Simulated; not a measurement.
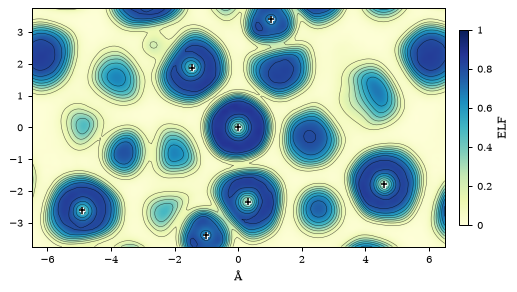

The electron localisation function on a plane through atoms (crosses mark nuclei in the plane).

Computed with DFT HSE06, scalar-relativistic, plane waves, PAW.

Candidates:
A. Si, a = 5.44 Å, b = 5.44 Å, c = 5.44 Å, α = 90.00°, β = 90.00°, γ = 90.00°. Space group Fd-3m; a generated structure, not necessarily the stable one.
B. YVO4, a = 5.01 Å, b = 5.01 Å, c = 11.21 Å, α = 90.00°, β = 90.00°, γ = 90.00°. Space group I4₁/a; a generated structure, not necessarily the stable one; computed without spin polarisation.

Which system is this?

Candidate B: YVO4 on the (111) plane of the conventional cell, which holds Y, V and O. V–O (1.71 Å): the ELF peaks at about 0.80 in the valence shell of O, 0.5 Å from its nucleus, and is about 0.30 at the midpoint. Y–O (2.35 Å): the ELF peaks at about 0.85 in the valence shell of O, 0.6 Å from its nucleus, and drops to about 0.10 between the two atoms: a largely ionic contact.

Time and hardware: of two timed runs behind this (HSE06 cell relaxation; inputs of 2 to 12 atoms), the shorter took 12 s of wall time and the longer 2 min, on 4 threads of Intel Xeon 6975P-C (Granite Rapids). The hosts were shared, and the program was a development build.
